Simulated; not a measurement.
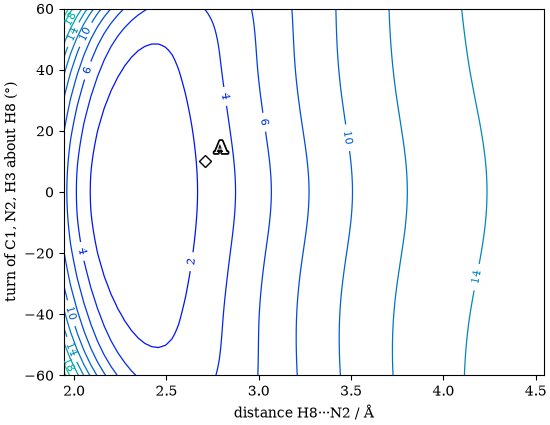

The pair CHN···CHF₃. The turn is about an axis along (−0.94, 0.33, 0.05) in the frame of the relaxed pair, normal to the line between the partners. First axis: distance H8···N2. Second axis: turn of C1, N2, H3 about H8. Grid: 13 × 13 points. Points are written as (first, second). Energies: kJ/mol, counted from the lowest grid point. Computed with RKS PBE0-D4/def2-SVPD.

The picture shows contour lines labelled in kJ/mol, the point A. Between grid points the surface is interpolated.

Which way does the force act at A, and how strong is it?

Answer. A, at (2.708 Å, 10°), is not a stationary point. The computed force is 9.5 kJ/mol for each Å towards smaller values of distance H8···N2 and 0.014 kJ/mol for each degree towards smaller values of turn of C1, N2, H3 about H8.

Run time: the run behind this (8 atoms in its input) took 9.6 min (wall time) on one thread of Intel Xeon 6975P-C (Granite Rapids). The host was shared with other jobs. The program was a development build.
